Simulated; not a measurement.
## Electronic structure of WO₃ in real space

```
CELL_PARAMETERS angstrom
5.28850 0.00000 0.00000
0.00000 5.28850 0.00000
0.00000 0.00000 7.86260
ATOMIC_POSITIONS crystal
W 0.50000 0.00000 0.28185
W 0.00000 0.50000 0.21815
W 0.00000 0.50000 0.71815
W 0.50000 0.00000 0.78185
O 0.21166 0.78834 0.25000
O 0.71166 0.71166 0.25000
O 0.78834 0.21166 0.25000
O 0.28834 0.28834 0.25000
O 0.28834 0.71166 0.75000
O 0.78834 0.78834 0.75000
O 0.71166 0.28834 0.75000
O 0.21166 0.21166 0.75000
O 0.50000 0.00000 0.00559
O 0.00000 0.50000 0.49441
O 0.00000 0.50000 0.99441
O 0.50000 0.00000 0.50559
```

Space group P4/ncc; not relaxed (largest force 0.5 eV/Å); computed pressure about −4 GPa in this cell.

These are results of DFT, r2SCAN, plane-wave PAW, default files, scalar-relativistic, not measurements.

The density is the valence pseudo-density of a PAW calculation; it isn't the true density close to the nuclei.

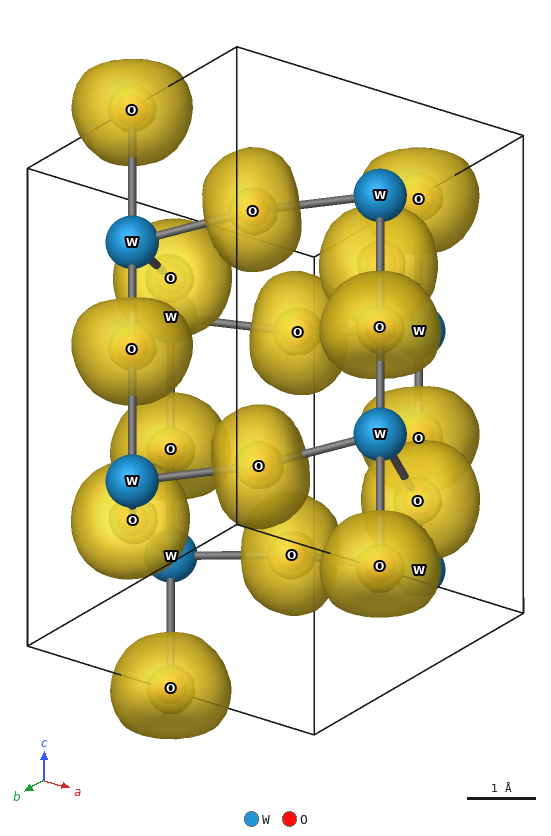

Figure 1. Isosurface of the electron localisation function at 0.7 (yellow), seen at an oblique angle. Only the valence region is drawn (cores and ρ < 0.01 e/Å³ removed). Sticks mark near contacts.

> Identify the bonds, lone pairs and shells in this picture.

The ELF exceeds this value in twelve regions wrapped around O (the valence shell of each), counted in one cell of 16 atoms. Regions shared between cells count once. Along the contacts the grid gives the following. W–O (1.76 Å): the ELF peaks at about 0.75 in the valence shell of O, 0.5 Å from its nucleus, and drops to about 0.30 between the two atoms. W–O (1.91 Å): the ELF peaks at about 0.80 in the valence shell of O, 0.6 Å from its nucleus, and drops to about 0.25 between the two atoms.

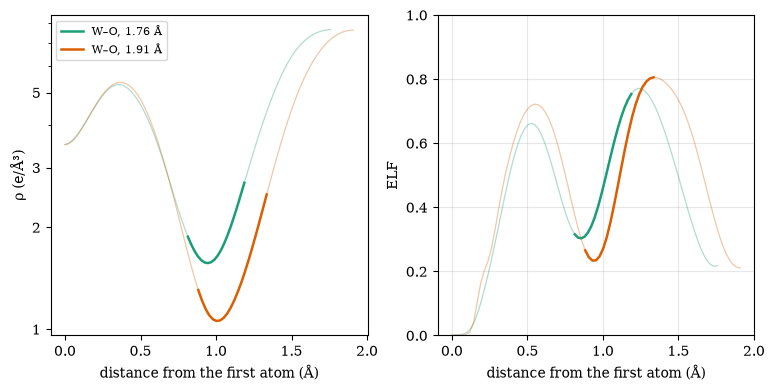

Figure 2. Valence charge density (pseudo) and ELF along straight lines between neighbouring atoms. Thin, pale parts lie inside the atomic spheres.

> Compare the contacts.

W–O (1.76 Å): ρ at the midpoint is about 1.6 e/Å³; the ELF peaks at about 0.75 in the valence shell of O, 0.5 Å from its nucleus, and drops to about 0.30 between the two atoms.
W–O (1.91 Å): ρ is about 1.1 e/Å³ halfway; the ELF peaks at about 0.80 in the valence shell of O, 0.6 Å from its nucleus, and drops to about 0.25 between the two atoms.

> Metal or insulator at this level of theory?

It is gapped, with a Kohn–Sham gap of 1.4 eV at the computed k-points (the band edges may lie off the mesh, which would make the gap smaller).

The run behind this (16 atoms in its input) took 15 s of wall time on 4 threads of Intel Xeon Platinum 8259CL (Skylake/Cascade Lake), with a peak memory of 1.3 GiB. The command was `dft run input.yaml --threads 4 --pin off --max-ram 8192MiB --backend cpu --events-out ev --progress --plain --runs-dir out`. The host was shared, and the program was a development build.
